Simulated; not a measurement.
## Where Al_i (6-fold void) puts its levels in the gap of AlN (P6_3mc)

Charge states of Al_i (6-fold void) in AlN (P6_3mc), set against the band edges. Model: a cell of 72 host atoms with 1 Al put in.

Program: an electronic-structure code. Level of theory: place-levels on r2SCAN runs: charge-transition levels and formation energies with image-charge correction and potential alignment at the atomic sites. Results are calculated unless marked as measured.

## (1) Starting point

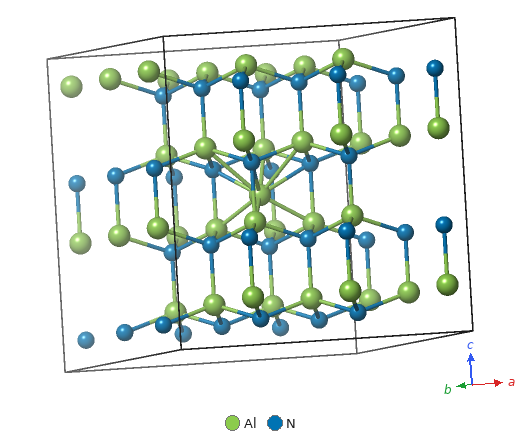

Start, viewed from a free direction; aluminium green, nitrogen blue. Bonds to atoms that aren't drawn are left out.

The cell holds 73 atoms: 37 Al and 36 N. Its edges and angles: a = 9.320 Å, b = 9.320 Å, c = 9.957 Å, α = 90.0°, β = 90.0°, γ = 120.0°. It derives from AlN (space group P6_3mc). Nearest the centre at fractional (0.667, 0.667, 0.345): Al73 at 0.00 Å, Al65 at 2.03 Å, N67 at 2.03 Å, Al41 at 2.03 Å, N43 at 2.03 Å, Al33 at 2.03 Å, N35 at 2.03 Å, Al66 at 2.36 Å.

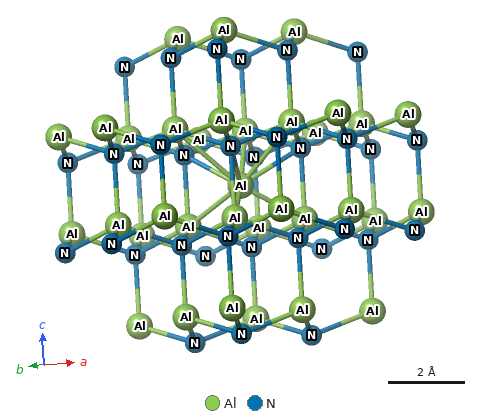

The atoms within 5 Å of the centre.

As a file:

```xyz
73
Lattice="9.3201 0.0000 0.0000 -4.6600 8.0714 0.0000 0.0000 0.0000 9.9571" Properties=species:S:1:pos:R:3 pbc="T T T"
Al    1.5533    0.8968    2.4853
Al    0.0000    1.7937    4.9746
N     1.5533    0.8968    4.3851
N     0.0000    1.7937    1.8958
Al    1.5533    0.8968    7.4639
Al    0.0000    1.7937    9.9532
N     1.5533    0.8968    9.3637
N     0.0000    1.7937    6.8744
Al    0.0000    3.5873    2.4853
Al   -1.5533    4.4841    4.9746
N     0.0000    3.5873    4.3851
N    -1.5533    4.4841    1.8958
Al    0.0000    3.5873    7.4639
Al   -1.5533    4.4841    9.9532
N     0.0000    3.5873    9.3637
N    -1.5533    4.4841    6.8744
Al   -1.5533    6.2778    2.4853
Al   -3.1067    7.1746    4.9746
N    -1.5533    6.2778    4.3851
N    -3.1067    7.1746    1.8958
Al   -1.5533    6.2778    7.4639
Al   -3.1067    7.1746    9.9532
N    -1.5533    6.2778    9.3637
N    -3.1067    7.1746    6.8744
Al    4.6600    0.8968    2.4853
Al    3.1067    1.7937    4.9746
N     4.6600    0.8968    4.3851
N     3.1067    1.7937    1.8958
Al    4.6600    0.8968    7.4639
Al    3.1067    1.7937    9.9532
N     4.6600    0.8968    9.3637
N     3.1067    1.7937    6.8744
Al    3.1067    3.5873    2.4853
Al    1.5533    4.4841    4.9746
N     3.1067    3.5873    4.3851
N     1.5533    4.4841    1.8958
Al    3.1067    3.5873    7.4639
Al    1.5533    4.4841    9.9532
N     3.1067    3.5873    9.3637
N     1.5533    4.4841    6.8744
Al    1.5533    6.2778    2.4853
Al    0.0000    7.1746    4.9746
N     1.5533    6.2778    4.3851
N     0.0000    7.1746    1.8958
Al    1.5533    6.2778    7.4639
Al    0.0000    7.1746    9.9532
N     1.5533    6.2778    9.3637
N     0.0000    7.1746    6.8744
Al    7.7667    0.8968    2.4853
Al    6.2134    1.7937    4.9746
N     7.7667    0.8968    4.3851
N     6.2134    1.7937    1.8958
Al    7.7667    0.8968    7.4639
Al    6.2134    1.7937    9.9532
N     7.7667    0.8968    9.3637
N     6.2134    1.7937    6.8744
Al    6.2134    3.5873    2.4853
Al    4.6600    4.4841    4.9746
N     6.2134    3.5873    4.3851
N     4.6600    4.4841    1.8958
Al    6.2134    3.5873    7.4639
Al    4.6600    4.4841    9.9532
N     6.2134    3.5873    9.3637
N     4.6600    4.4841    6.8744
Al    4.6600    6.2778    2.4853
Al    3.1067    7.1746    4.9746
N     4.6600    6.2778    4.3851
N     3.1067    7.1746    1.8958
Al    4.6600    6.2778    7.4639
Al    3.1067    7.1746    9.9532
N     4.6600    6.2778    9.3637
N     3.1067    7.1746    6.8744
Al    3.1067    5.3810    3.4352
```

Screening for the image-charge correction: ε∞ = (4.48, 4.48, 4.71), ε0 = (8.13, 8.13, 9.66), from a response run on this crystal (DFPT, PBEsol) at that run's own cell.

The cell's shortest repeat is 9.3 Å.

## (2) The runs of each charge state

Levels follow from differences of total energies between charge states, each relaxed by itself.

Each atom starts 0.05 Å or so off its site in a random direction: a symmetric start keeps its symmetry, and would miss off-centre moves and Jahn–Teller distortions. Forces are taken at one point at (¼, ¼, ¼). The cell holds 1 electron fewer than the neutral one, with a uniform background that keeps it neutral on the whole.

The sampling was tested on the host first: at the k-points planned (1x1x1 shifted 0.25 0.25 0.25) its energy lies -0.014 eV an atom from the dense-mesh value, under the bound of 0.02 eV set for this test; that bounds the host's error, not the defect's.

One state's input; the others differ in charge, spin, start and seed, and in occupations where the table says so.

qp1.relax/input.yaml reads:

```yaml
crystal:
  lattice:
    - [3.10669606, 3.0e-08, 0.0]
    - [-1.55334806, 2.6904777, 0.0]
    - [0.0, 0.0, 4.97856035]
  atoms:
    - { symbol: Al, position: [0.66666667, 0.33333333, 0.49920451] }
    - { symbol: Al, position: [0.33333333, 0.66666667, 0.99920451] }
    - { symbol: "N", position: [0.66666667, 0.33333333, 0.88079549] }
    - { symbol: "N", position: [0.33333333, 0.66666667, 0.38079549] }
  supercell: [3, 3, 2]
  defects:
    - { interstitial: { symbol: Al, position: [0.666667, 0.666667, 0.345] } }
total_charge: 1
basis:
  ecutwfc: 500
  xc_grid: 2
hamiltonian:
  xc: r2scan
kpoints:
  mp_grid: { grid: [1, 1, 1], shift: [0.25, 0.25, 0.25] }
scf:
  occupations: { method: fixed }
  max_iter: 100
output:
  forces: true
  charged_corrections: { epsilon: [4.48, 4.48, 4.71], static_epsilon: [8.13, 8.13, 9.66] }
relax:
  f_tol: 0.02
  max_steps: 80
  random_displacement: { amplitude: 0.05, seed: 5672 }
checkpoint:
  write: "../qp1.relax.run"
  compress: false
  write_wavefunctions: true
  write_every: 100000
```

Started as:

```bash
$ dft run input.yaml --threads 4 --pin off --max-ram 7536MiB --backend cpu --events-out ev --progress --plain --runs-dir out
```

The relaxed structure is kept and the sampling changed to a 2×2×2 shifted mesh.

The run of this state that the levels use, under r2SCAN:

qp1.point/input.yaml reads:

```yaml
crystal:
  checkpoint: "../qp1.relax.run"
  host: checkpoint
total_charge: 1
basis:
  ecutwfc: 500
  xc_grid: 2
hamiltonian:
  xc: r2scan
kpoints:
  mp_grid: { grid: [2, 2, 2], shift: [0.5, 0.5, 0.5] }
scf:
  occupations: { method: fermi_dirac, width: 0.01 }
  max_iter: 100
output:
  forces: true
  eigenvalues: true
  charged_corrections:
    epsilon: [4.48, 4.48, 4.71]
    static_epsilon: [8.13, 8.13, 9.66]
    defect_position: [0.666667, 0.666667, 0.345]
  eigenstates: { localisation: true }
  populations: true
  band_densities: [{ bands: [v1, v1] }, { bands: [c1, c1] }]
  write_density: true
  write_potential: true
  volumetric_format: npy
checkpoint:
  read: "../qp1.relax.run"
  write: "../qp1.point.run"
  compress: false
  write_wavefunctions: false
  write_every: 100000
```

Relaxations under r2SCAN at one point at (¼, ¼, ¼); times on 4 threads of Arm Neoverse V1, shared host:

```csv
charge,moment (μB),occupations,outcome,steps,largest displacement against the far atoms (Å),time
0,1,fixed,converged,11,0.52,5.7 min
+1,0,fixed,converged,18,0.60,3.3 min
+2,1,fixed,converged,8,0.34,3.9 min
+3,0,fixed,converged,7,0.29,90 s
```

Single points under r2SCAN at a 2×2×2 shifted mesh; times on 4 threads of Arm Neoverse V1, shared host:

```csv
charge,moment (μB),occupations,outcome,time
0,1,fermi-dirac,converged,3.3 min
+1,0,fermi-dirac,converged,80 s
+2,1,fermi-dirac,converged,3.3 min
+3,0,fermi-dirac,converged,80 s
```

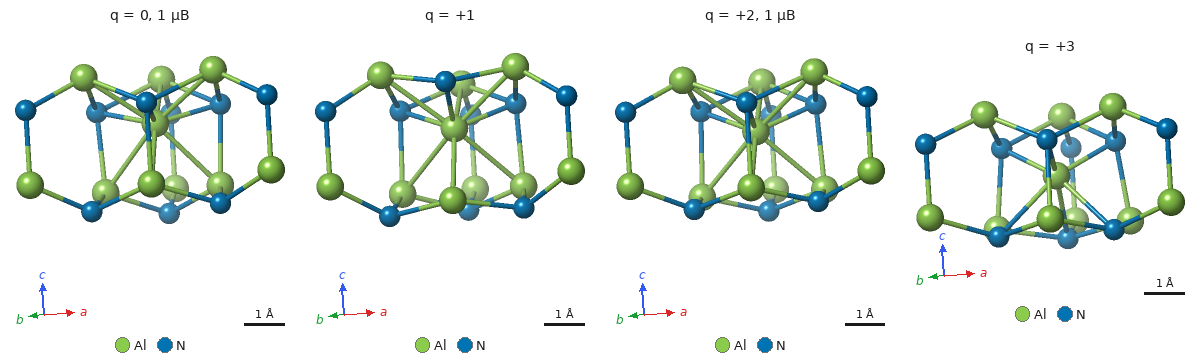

The structures near the centre after relaxation with r2SCAN, by charge.

Distances (Å) from Al73 to the nearest atoms after relaxation with r2SCAN:

```csv
charge,moment (μB),1.,2.,3.,4.,5.,6.
0,1,N 1.89,N 1.89,N 1.89,Al 2.28,Al 2.28,Al 2.29
+1,0,N 1.83,N 1.93,N 1.93,Al 2.35,Al 2.36,Al 2.36
+2,1,N 1.84,N 1.84,N 1.84,Al 2.39,Al 2.40,Al 2.40
+3,0,N 1.89,N 1.89,N 1.89,N 2.30,N 2.30,N 2.31
```

## (3) Placing the levels, r2SCAN

A charged cell interacts with its images and the background, and its potential has another zero than the host's. place-levels removes the first by a point-charge model, screened by the static dielectric constant since the ions have relaxed around the charge, and the second by comparing potentials at atoms far from the defect.

The host is a run of the defect-free crystal in the same cutoffs, grids and k-points, so that basis and sampling errors cancel in part in the differences. The host is run in a cell of 8 atoms on a matching mesh. Its band edges are searched through the zone by a band path, so the gap is smaller than, or equal to, that on the mesh. Chemical potentials are energies per atom of Al (fcc), run with the same functional and cutoff.

levels.point.yaml reads:

```yaml
host:
  run: host.point.run
states: [q0_M1.point.run, qp1.point.run, qp2_M1.point.run, qp3.point.run]
geometry_from:
  q0_M1.point.run: q0_M1.relax.run
  qp1.point.run: qp1.relax.run
  qp2_M1.point.run: qp2_M1.relax.run
  qp3.point.run: qp3.relax.run
  host.point.run: host.relax.run
chemical_potentials:
  Al:
    energy: -540.416008
    dataset: <sha256 of the dataset>
epsilon: [4.48, 4.48, 4.71]
static_epsilon: [8.13, 8.13, 9.66]
vertical:
  - { from: qp1.point.run, to: qp1.point_neutral.run }
  - { from: qp2_M1.point.run, to: qp2_M1.point_neutral.run }
  - { from: qp3.point.run, to: qp3.point_neutral.run }
```

Started as:

```bash
$ dft place-levels levels.point.yaml -- --threads 4 --pin off --max-ram 7536MiB
```

Numbers of over 12 decimals in the logs are rounded to 6 here.

Log:

```text
[... repeated set-up lines and file paths are left out, and long positions are rounded to six places ...]
(+3/+2) 2.978 eV above the valence edge, 1.907 eV under the conduction edge
(+2/+1) 3.054 eV above the valence edge, 1.831 eV under the conduction edge
(+1/0) 5.080 eV above the valence edge, in the conduction band
formation energy of charge +3: -0.137 eV with the Fermi level at the valence edge
formation energy of charge +2: +2.840 eV with the Fermi level at the valence edge
formation energy of charge +1: +5.895 eV with the Fermi level at the valence edge
formation energy of charge 0: +10.974 eV with the Fermi level at the valence edge
vertical +1 to 0: no energy, since no alignment is typed
  the change from vertical[0].from (qp1.point.run) to vertical[0].to (qp1.point_neutral.run): by its potential at epsilon [4.48, 4.48, 4.71] it stands at 0.611 0.628 0.379, with an rms radius of about 3.3 Å (1.9 1.9 1.9 Å across the planes of the cell's [...]
vertical +2 to 0: no energy, since no alignment is typed
  the change from vertical[1].from (qp2_M1.point.run) to vertical[1].to (qp2_M1.point_neutral.run): by its potential at epsilon [4.48, 4.48, 4.71] it stands at 0.672 0.662 0.362, with an rms radius of about 3.5 Å (1.9 1.9 2.2 Å across the planes of the cell's [...]
vertical +3 to 0: no energy, since no alignment is typed
  the change from vertical[2].from (qp3.point.run) to vertical[2].to (qp3.point_neutral.run): by its potential at epsilon [4.48, 4.48, 4.71] it stands at 0.656 0.678 0.334, with an rms radius of about 4.3 Å (2.4 2.4 2.6 Å across the planes of the cell's [...]
  edges by r2scan, gap 4.885 eV; the host is sampled to repeats of 18.64 Å
  the defect's cells are sampled to repeats of 18.64 Å, like sampling
  charge +3: -33986.7997 eV with its correction of +2.898 eV, at epsilon [8.13, 8.13, 9.66], aligned at sites: +0.1765 eV, mean over 36 atomic sites at or beyond 4.66 Å from the defect at [0.6667, 0.6667, 0.3450], with +0.000000 for the charge's moments and [...]
  charge +2: -33976.8986 eV with its correction of +1.481 eV, at epsilon [8.13, 8.13, 9.66], aligned at sites: +0.1956 eV, mean over 36 atomic sites at or beyond 4.66 Å from the defect at [0.6667, 0.6667, 0.3450], with +0.000000 for the charge's moments and [...]
  charge +1: -33966.9211 eV with its correction of +0.475 eV, at epsilon [8.13, 8.13, 9.66], aligned at sites: +0.2119 eV, mean over 36 atomic sites at or beyond 4.66 Å from the defect at [0.6667, 0.6667, 0.3450], with +0.000000 for the charge's moments and [...]
  charge 0: +0.069 eV for its dipole among its images, +0.000 omitted
  of states[3] (qp3.point.run): it parts from the run at its places by a charge that spreads by about 2.4 Å along one vector (1.4 Å or more is wide), by its potential at epsilon [4.48, 4.48, 4.71], taken for that of held ions (one typed too small widens it), [...]
  of states[2] (qp2_M1.point.run): it parts from the run at its places by a charge that spreads by about 1.9 Å along one vector (1.4 Å or more is wide), by its potential at epsilon [4.48, 4.48, 4.71], taken for that of held ions (one typed too small widens [...]
  of states[1] (qp1.point.run): it parts from the run at its places by a charge that spreads by about 1.9 Å along one vector (1.4 Å or more is wide), by its potential at epsilon [4.48, 4.48, 4.71], taken for that of held ions (one typed too small widens it), [...]
  of states[0] (q0_M1.point.run): the far atoms show a dipole or second moment of the defect's charge, for which the correction takes or leaves out 0.069 eV: further moments aren't read, and the relaxed atoms' own pattern can pass for one, so compare a larger [...]
  of vertical[0].from (qp1.point.run): its displacements don't fall off away from the defect: farther atoms stand 0.038 Å off the host's places. [...]
  of vertical[0].to (qp1.point_neutral.run): its displacements don't fall off away from the defect: farther atoms stand 0.038 Å off the host's places. [...]
  of vertical[1].from (qp2_M1.point.run): its displacements don't fall off away from the defect: farther atoms stand 0.028 Å off the host's places. [...]
  vertical[1].to (qp2_M1.point_neutral.run): levels filled in part (TS 0.004 eV): its energy is of no whole electron's
  of vertical[1].to (qp2_M1.point_neutral.run): its displacements don't fall off away from the defect: farther atoms stand 0.028 Å off the host's places. [...]
  of vertical[2].from (qp3.point.run): its displacements don't fall off away from the defect: farther atoms stand 0.033 Å off the host's places. [...]
  vertical[2].to (qp3.point_neutral.run): levels filled in part (TS 0.007 eV): its energy is of no whole electron's
  of vertical[2].to (qp3.point_neutral.run): its displacements don't fall off away from the defect: farther atoms stand 0.033 Å off the host's places. [...]
```

Wall time 0.51 s (4 threads of Arm Neoverse V1, shared host).

Levels between the charges placed, in eV above the valence top:

```csv
,gap (eV),(+3/+2),(+2/+1),(+1/0)
r2SCAN,4.88,2.98,3.05,5.08
```

Corrections by state:

```csv
charge,moment (μB),image terms and alignment (eV),band filling (eV),ε used,"over the lowest of its charge, as the program ranks them, band filling apart (eV)"
+3,0.0,2.898,-,"principal values (8.13, 8.13, 9.66)",0.000
+2,1.0,1.481,-,"principal values (8.13, 8.13, 9.66)",0.000
+1,0.0,0.475,-,"principal values (8.13, 8.13, 9.66)",0.000
0,1.0,0.069,-,-,0.000
```

The charged structures listed were also run neutral, and place-levels reads from each pair, by the potential or the spins, how wide the charge is by which they differ; that can be the carrier of either run.

```csv
charge,rms radius (Å),spread where it is widest against the cell (Å),wide from (Å),reading
+3,4.3,2.43,1.40,wide
+2,3.5,1.92,1.40,wide
+1,3.3,1.91,1.40,wide
```

The neutral runs of these pairs need not share the spin of the lowest neutral state, and very wide values only mean spread over the cell.

From the program's caveats on the states, each cut to its opening words:

- charge +3: it parts from the run at its places by a charge that spreads by about 2.4 Å along one vector (1.4 Å or more is wide), by its potential at epsilon [4.48, 4.48, [...]
- charge +3: its displacements don't fall off away from the defect: farther atoms stand 0.033 Å off the host's places
- charge +2 (1 μB), +1: it parts from the run at its places by a charge that spreads by about 1.9 Å along one vector (1.4 Å or more is wide), by its potential at epsilon [4.48, 4.48, [...]
- charge +2 (1 μB): its displacements don't fall off away from the defect: farther atoms stand 0.028 Å off the host's places
- charge +2 (1 μB), 0 (1 μB): flagged: stability check not made
- charge +1: the far atoms show a dipole or second moment of the defect's charge, for which the correction takes or leaves out 0.096 eV: further moments aren't read, and [...]
- charge +1: its displacements don't fall off away from the defect: farther atoms stand 0.038 Å off the host's places
- charge 0 (1 μB): the far atoms show a dipole or second moment of the defect's charge, for which the correction takes or leaves out 0.069 eV: further moments aren't read, and [...]
- charge 0 (1 μB): its displacements don't fall off away from the defect: farther atoms stand 0.032 Å off the host's places

The host's formation energy from the elements is -1.629 eV per atom; it sets how far the chemical potentials can move.

(Continued in part 2 of 2.)

[Logs are printed without paths, hosts, clocks, repeated set-up lines and the standing remarks that a program may print on its own settings, such as how far it seeks lower states.]

[Hosts, paths, dates, database ids (printed as entryN), source tags and the programs' standing remarks are cut or masked in the printed files.]

[Where a table of states has a column of steps, it counts the stored structures, which are thinned; the runs took as many ionic steps or more.]

[A defect's name tells the site on which it was built; relaxed atoms can leave that site.]

[For some hosts the program warned that the k-mesh of the response run may be too coarse for force constants and the static dielectric constant; such warnings are not shown here.]
